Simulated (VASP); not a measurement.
**Rh (slab): density, localisation and related maps**

```
Rh
1.0
     3.86690    0.00000    0.00000
    -1.93345   10.04650    0.00000
     0.00000    0.00000   26.76804
Rh
15
Direct
  0.00000 0.00000 0.43370
  0.40000 0.80000 0.43370
  0.80000 0.60000 0.43370
  0.20000 0.40000 0.43370
  0.60000 0.20000 0.43370
  0.90000 0.80000 0.50000
  0.30000 0.60000 0.50000
  0.70000 0.40000 0.50000
  0.10000 0.20000 0.50000
  0.50000 0.00000 0.50000
  0.80000 0.60000 0.56630
  0.20000 0.40000 0.56630
  0.60000 0.20000 0.56630
  0.00000 0.00000 0.56630
  0.40000 0.80000 0.56630
```

Theory: VASP 6.6.1, Kohn-Sham DFT of a periodic cell, PBE, VASP PAW PBE potentials, recommended.

Core electrons are frozen (PAW), and the valence fields are smoothed inside the atomic spheres.

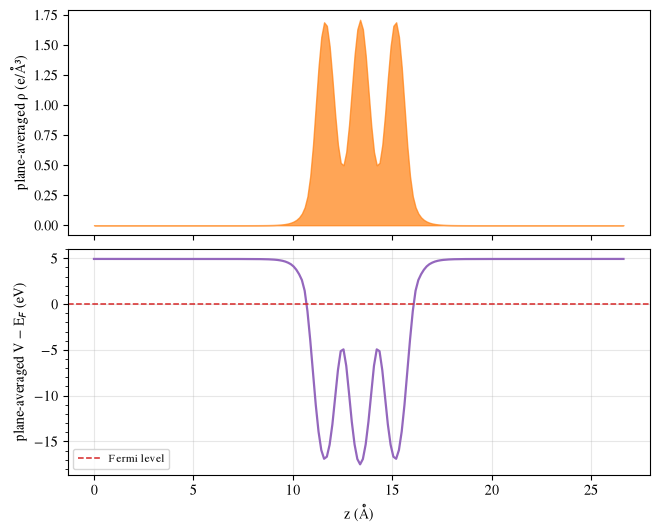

Figure 1. Plane average of the electrostatic potential (local pseudopotential plus Hartree) felt by an electron and of the valence pseudo-density across the slab.

> How far above the Fermi level of the calculation is the vacuum level?

4.9 eV.

> How thick is the slab, and how wide the vacuum?

The outermost nuclei are 3.5 Å apart, in 3 atomic planes; the rest of the cell's height, 23.2 Å, is vacuum.

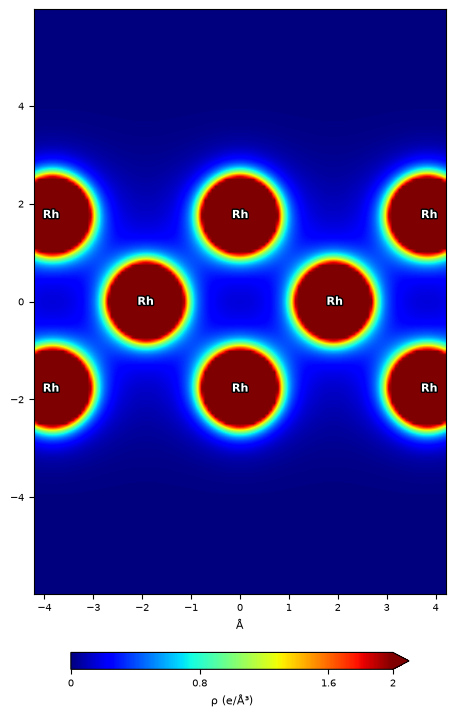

Figure 2. Valence charge density (pseudo) on the (010) plane of the calculation cell, a cut from vacuum to vacuum.

> What do the fields say about this system?

The section cuts through Rh sites.
Rh–Rh (2.62 Å): the density is about 0.41 e/Å³ at the midpoint.
The density dies away to nearly zero in the vacuum.

Cost: the VASP run behind this took 5.2 min on 4 MPI ranks of Intel Xeon Platinum 8488C (Sapphire Rapids). The command was `mpirun -np 4 vasp_std > vasp.out`. The host was shared with other jobs, which can slow a run.
